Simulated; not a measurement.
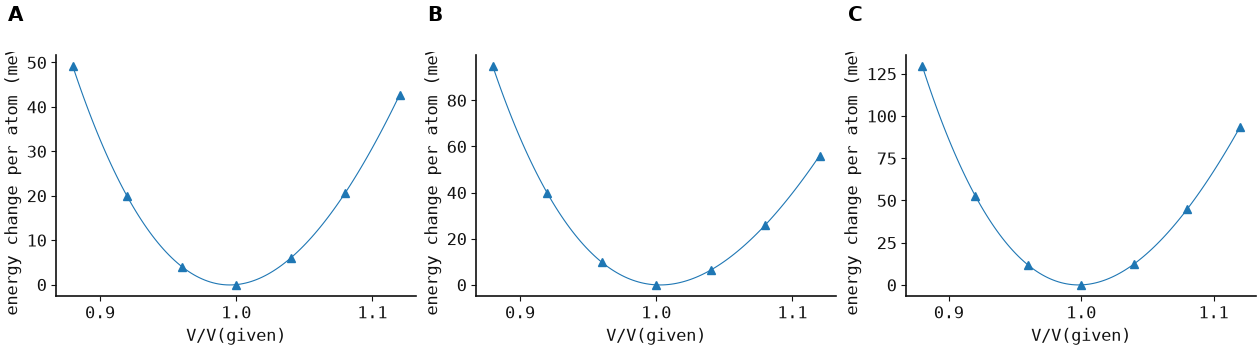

Each panel shows the energy change per atom against V/V(given) for one of these solids: Bi, P6/mmm (No. 191), 32.0 Å³/atom; La, P6/mmm (No. 191), 37.3 Å³/atom; V, P6_3/mmc (No. 194), 13.9 Å³/atom.

How it was computed, with an electronic-structure code: plane-wave DFT, scalar-relativistic PAW made under PBE with cores redone for the functional, no dispersion; the given relaxed cell is scaled uniformly, energy at zero smearing counts from the unscaled cell, pressure at the given Fermi-Dirac smearing is positive in compression. Level: PBE, no spin polarisation.

Which panel belongs to which solid?

Answer. A is La (energy change per atom from 0.00 meV to 49.16 meV, V0 37.09 Å³/atom, B0 27.3 GPa); B is Bi (energy change per atom from 0.00 meV to 94.80 meV, V0 32.1 Å³/atom, B0 50 GPa); C is V (energy change per atom from 0 meV to 129 meV, V0 13.84 Å³/atom, B0 175 GPa).

Time and hardware: 21 timed runs behind this (PBE equation of state; inputs of 3 to 4 atoms) took 7.8 to 17 s of wall time each (median 11 s), on one thread of Intel Xeon Platinum 8259CL (Skylake/Cascade Lake). The hosts were shared, and the program was a development build.
